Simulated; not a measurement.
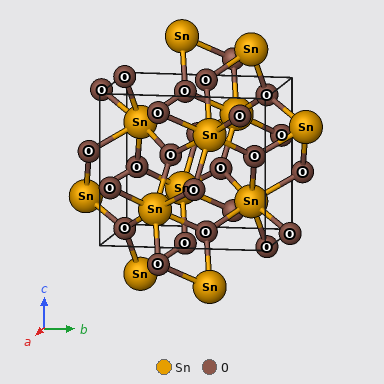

The figure gives a ball-and-stick picture of the atoms, viewed slightly off an axis. The parallelepiped is the conventional unit cell. Bonds that leave the box are completed with the atoms at their other ends.

SnO2, space group Pbcn (No. 60), a = 4.731 Å, b = 5.745 Å, c = 5.238 Å, α = 90.00°, β = 90.00°, γ = 90.00°. The cell started as a structure type filled with these elements by a generator (whether the compound takes this form wasn't checked). Earlier steps of the study may have refined or changed the cell and positions. It was run through an electronic-structure code as a DFT input.

This one geometry was computed with an electronic-structure code (DFT, plane waves, PAW) at five levels of theory: HSE06, PBE with spin-orbit coupling, PBE, r2SCAN and PBE0. It was relaxed beforehand with r2SCAN.

Which level gives the highest pressure at this volume, and what does that say about its equilibrium volume?

Answer. Highest: PBE with spin-orbit coupling (7.8 GPa) and PBE (7.9 GPa), which points to the largest equilibrium volume. Lowest, with the smallest volume: HSE06 (-1.5 GPa) and PBE0 (-1.6 GPa). Levels within 0.5 GPa of each other can't be told apart.

How does the band gap change with the level of theory?

Answer. PBE: a gap of 1.41 eV, indirect; PBE with spin-orbit coupling: a gap of 1.41 eV, indirect; r2SCAN: a gap of 2.07 eV, indirect; HSE06: a gap of 3.13 eV, direct; PBE0: a gap of 3.84 eV, direct.

Collect the results in a table.

Answer.
| level | cutoff (eV) | k-mesh of the run's cell | gap (eV) | pressure (GPa) |
| --- | --- | --- | --- | --- |
| HSE06 | 420 | 4×4×4 | 3.13 | -1.5 |
| PBE with spin-orbit coupling | 420 | 6×6×4 | 1.41 | 7.8 |
| PBE | 420 | 6×6×4 | 1.41 | 7.9 |
| r2SCAN | 500 | 6×6×4 | 2.07 | 0.0 |
| PBE0 | 420 | 4×4×4 | 3.84 | -1.6 |

Gaps are taken on the k-mesh, the band path or extra points of each run.

Time and hardware: 5 timed runs behind this (inputs of 12 atoms) needed 7.3 s to 3.6 min of wall time each (median 44 s), on one NVIDIA H100 GPU, with 2 threads of AMD EPYC 7R13 (Zen 3). Of these: PBE band structure, 7.3 s; r2SCAN single point, 32 s; PBE0 single point, 3.3 min; HSE06 single point, 3.6 min. Each time covers all that its run computed. The hosts were shared, so the times are rough. The program was a development build.
